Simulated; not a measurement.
System: Rb, space group P6_3/mmc (No. 194).

Starting cell:
```
CELL_PARAMETERS angstrom
5.03708 0.00000 0.00000
-2.51854 4.36224 0.00000
0.00000 0.00000 16.61796
ATOMIC_POSITIONS crystal
Rb 0.00000 0.00000 0.00000
Rb 0.00000 0.00000 0.50000
Rb 0.33333 0.66667 0.25000
Rb 0.66667 0.33333 0.75000
```

Input of one of the runs behind the figure:
```
crystal:
  lattice:
    - [4.9690011625, 0.0, 0.0]
    - [-2.4845005812, 4.3032812381, 0.0]
    - [0.0, 0.0, 16.3933607775]
  atoms:
    - { symbol: Rb, position: [1.0, 1.0, 0.0] }
    - { symbol: Rb, position: [0.0, 1.0, 0.5] }
    - { symbol: Rb, position: [0.3333333333, 0.6666666667, 0.25] }
    - { symbol: Rb, position: [0.6666666667, 0.3333333333, 0.75] }
hamiltonian:
  xc: pbe
  pseudopotentials:
    kind: paw
    paw:
      Rb: "pseudopotentials/Rb.paw"
basis:
  ecutwfc: 420
  fft_grid_basis: typed
kpoints:
  mp_grid: { grid: [8, 8, 3], shift: [0, 0, 0] }
magnetization:
  spin_polarized: false
scf:
  occupations: { method: fermi_dirac, width: 0.1 }
  lower_state_search: "off"
output:
  stress: true
```

Command:
```bash
dft run input.yaml --threads 1 --pin off --max-ram 3584MiB --backend cpu --events-out ev --progress --plain --runs-dir out
```

How it was computed, with an electronic-structure code: plane-wave DFT, scalar-relativistic PAW made under PBE with cores redone for the functional, no dispersion; the given relaxed cell is scaled uniformly, energy at zero smearing counts from the unscaled cell, pressure at the given Fermi-Dirac smearing is positive in compression. Level: PBE, no spin polarisation.

```
       setting   value
   wave cutoff  420 eV
smearing width  0.1 eV
        k mesh   8×8×3
```

V(given) is 91.29 Å³/atom.

Predict the energy change per atom and pressure against V/V(given). The V/V(given) takes the values 0.88, 0.92, 0.96, 1.00, 1.04, 1.08, 1.12.

A third-order Birch–Murnaghan fit gives V0 = 91.45 Å³/atom, B0 = 2.77 GPa and B′ = 3.8. The energy change per atom is 14.35 meV at V/V(given) 0.88 and 9.20 meV at 1.12; the lowest computed point is at V/V(given) 1.00 (0.00 meV), and no other minimum shows. The pressure falls from 0.46 GPa at V/V(given) 0.88 to −0.24 GPa at 1.12, and changes sign near 1.00.

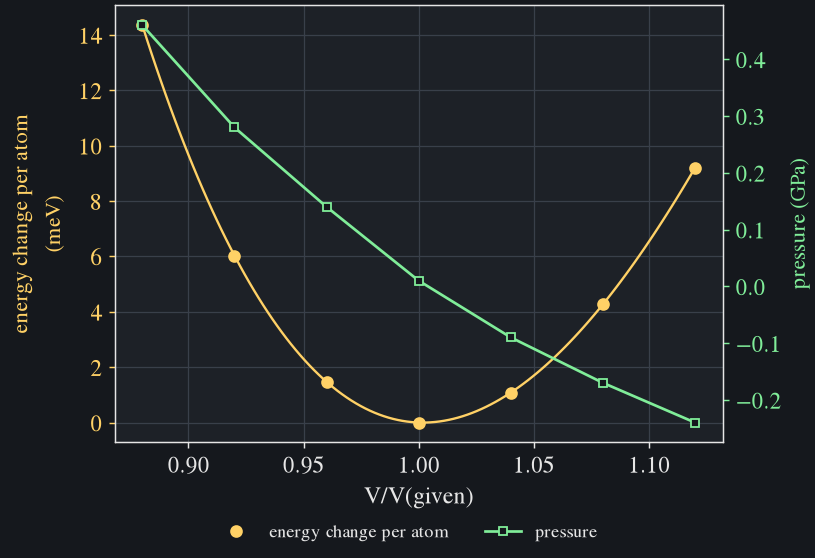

Timing: 7 timed runs behind this (PBE equation of state; inputs of 4 atoms) needed 6.8 to 17 s of wall time each (median 11 s), on one thread of Intel Xeon Platinum 8259CL (Skylake/Cascade Lake). The hosts were shared, and the program was a development build.
